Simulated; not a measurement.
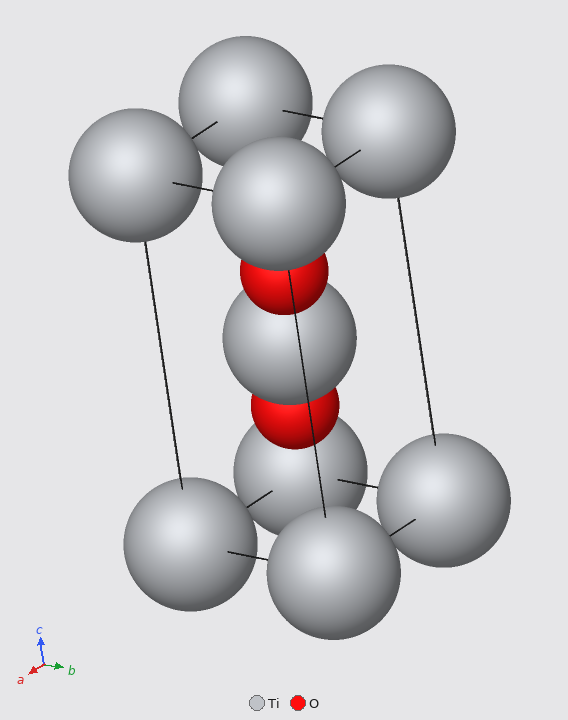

The figure gives a spheres-only picture of the atoms, viewed slightly off an axis. Thin lines show the cell (the run's own, in a reduced setting), with boundary atoms drawn in all their periodic places.

```yaml
crystal:
  lattice:
    - [0.00000, 2.24854, -2.24854]
    - [-2.24854, 2.24854, 0.00000]
    - [2.24854, 4.49707, 2.24854]
  atoms:
    - { symbol: Ti, position: [0.00000, 0.00000, 0.00000] }
    - { symbol: Ti, position: [0.50000, 0.50000, 0.50000] }
    - { symbol: O, position: [0.75000, 0.75000, 0.75000] }
    - { symbol: O, position: [0.25000, 0.25000, 0.25000] }
```

Method used: DFT, PAW plane waves, PBE. It ran with wavefunction cutoff 420 eV, k-points about 0.33 Å⁻¹ apart, Fermi-Dirac smearing of 0.1 eV, collinear spins. The pressure of the cell is -23 GPa.

Q: How are the electrons shared out in a Bader analysis?

A: Ti +1.52 e; O -1.52 e.

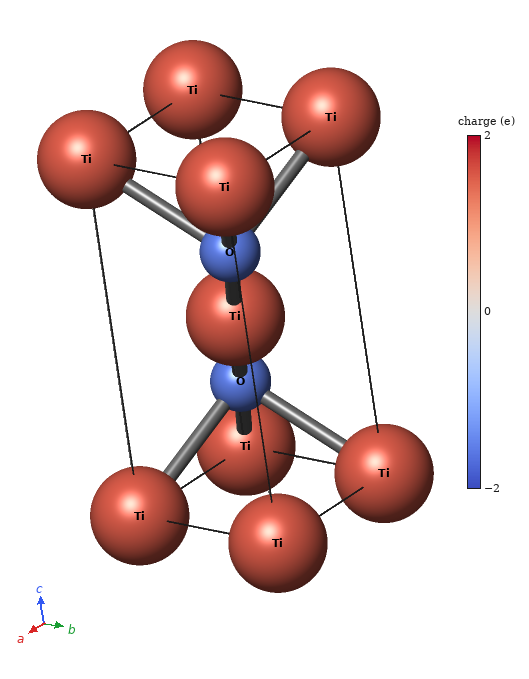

The atoms coloured by those charges.

The model is a generated cell, made by putting these elements into a known structure type (the compound may or may not exist in this form); its atoms and cell weren't optimised. The program was used for an electronic-structure calculation on it.

At this level of theory the cell isn't at rest (stretched, at -23 GPa), so its distances can differ from those at equilibrium, the more so the softer the solid.

Cost: the run behind this (4 atoms in its input) took 28 s (wall time) on one thread (processor not recorded). The program was a development build.
